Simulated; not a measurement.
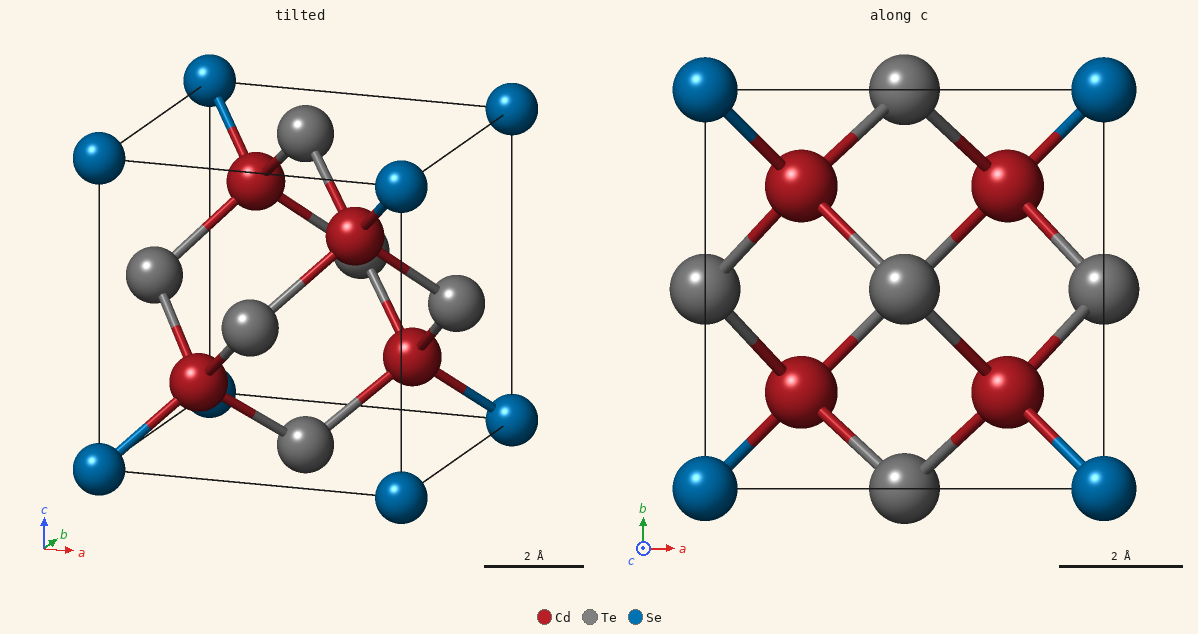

Ball-and-stick drawing of the structure, looking slightly off an axis and along the c axis. The box is the conventional unit cell; atoms on or close to its faces, edges and corners are drawn wherever they repeat. Cell: a = 6.52 Å, b = 6.52 Å, c = 6.52 Å, α = 90.00°, β = 90.00°, γ = 90.00°.

Origin of the cell: a structure type filled with these elements by a generator (whether the compound takes this form wasn't checked). Earlier steps of the study may have refined or changed the cell and positions. The program was used for an electronic-structure calculation on it.

Question: Describe the crystal.

Answer: The formula is Cd₄Te₃Se. The symmetry is that of P-43m (No. 215), on a primitive cubic lattice. It has 8 atoms to the cell (4 Cd, 3 Te, 1 Se). Cd is coordinated by three Te and one Se in a tetrahedral arrangement (about 2.9 Å to Te, 2.7 Å to Se). Each Te has four Cd in a tetrahedral arrangement at about 2.9 Å. Se is coordinated by four Cd in a tetrahedral arrangement at about 2.7 Å. The bonds build a three-dimensional framework.

Calculation details: DFT PBE, scalar-relativistic, plane waves, PAW; a cutoff energy of 420 eV, 6×6×6 k-mesh, Gaussian smearing of 0.02 eV, no spin polarisation.

Question: Metal or not?

Answer: A semiconductor at this level, with a gap of 0.48 eV, direct.

Question: How are the electrons shared out in a Bader analysis?

Answer: Cd +0.58 e; Te -0.53 e; Se -0.72 e.

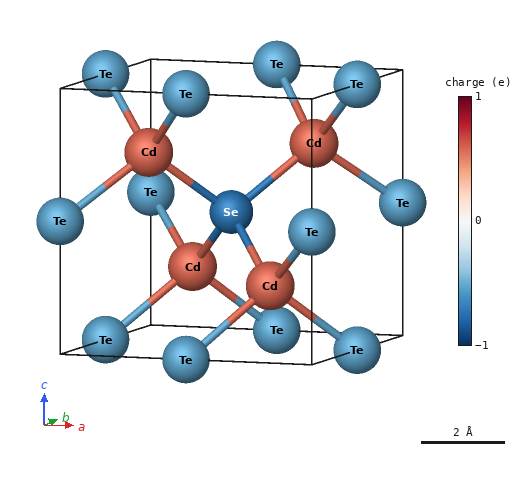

The atoms coloured by those charges. The run's cell of 8 atoms is drawn, so axes and origin can differ from the first picture.

Question: Has the structure come to rest?

Answer: Yes. The largest force is 0.01 eV/Å. The pressure is 0.0 GPa, close to zero.

Time and hardware: the PBE single point behind this (8 atoms in its input) took 3.5 min (wall time) on one thread of Intel Xeon Platinum 8488C (Sapphire Rapids), with a peak memory of 1.4 GiB. Command: `dft run input.yaml --threads 1 --pin off --max-ram 2560MiB --backend cpu --events-out ev --progress --plain --runs-dir out`. The host was shared with other jobs. The program was a development build.
